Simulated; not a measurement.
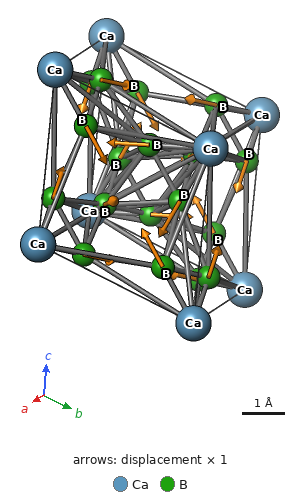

This is a relaxation of solid CaB₁₂ (a generated structure, set up in Im-3m) (coarse preliminary run). The starting structure is drawn; orange arrows show the displacements (the part carried along by the change of the cell is left out), at their true length.

Style: ball-and-stick. Shown: the cell of the calculation, slightly off an axis.

Method: DFT PBE, scalar-relativistic, plane waves, PAW. (plane-wave cutoff 420 eV; k-point mesh 6 × 6 × 6; occupations gaussian; smearing width 0.1 eV; no spin polarisation; cell and atoms relaxed; force threshold 0.04 eV/Å; at most 70 steps)

**Which element moves most?**

Boron: up to 1.10 Å, against 0.00 Å for calcium.

**What happened in the run?**

After 12 accepted moves (15 points after the start) the energy has fallen by 5397 meV per atom. Largest force component: 13 eV/Å at the start, 0.00098 eV/Å at the end. The pressure goes from 356.26 to −0.08 GPa. The line search rejected the trial step at point 10 of the run, counted from 0. The SCF was repeated twice at an unchanged geometry on a basis and grid sized afresh for the cell, which shifted the energy by 63.7 meV per atom at most. The largest moves relative to the cell, 1.10 Å, are those of B atoms. Ca stays in place. The drawn cell changes as follows: a = b = c 4.300 → 5.242 Å (+21.9 %); the volume changes by +81.2 %. Near-neighbour distances that change, for instance: B–B 2.199 → 4.232 Å, B–Ca 1.555 → 2.993 Å, B–B 1.555 → 2.993 Å, B–B 2.766 → 1.821 Å. Near contacts open: B–B (1.56 → 2.99 Å). Among the angles between lasting bonds that change: B–B–B 106.8° → 166.4°, Ca–B–B 126.6° → 83.2°, B–B–B 88.8° → 62.1°. The space group stays Im-3m (No. 229). The run took 40 s on 1 thread of Intel(R) Xeon(R) Platinum 8488C (Sapphire Rapids), with other jobs on the host, peak memory 0.45 GiB.
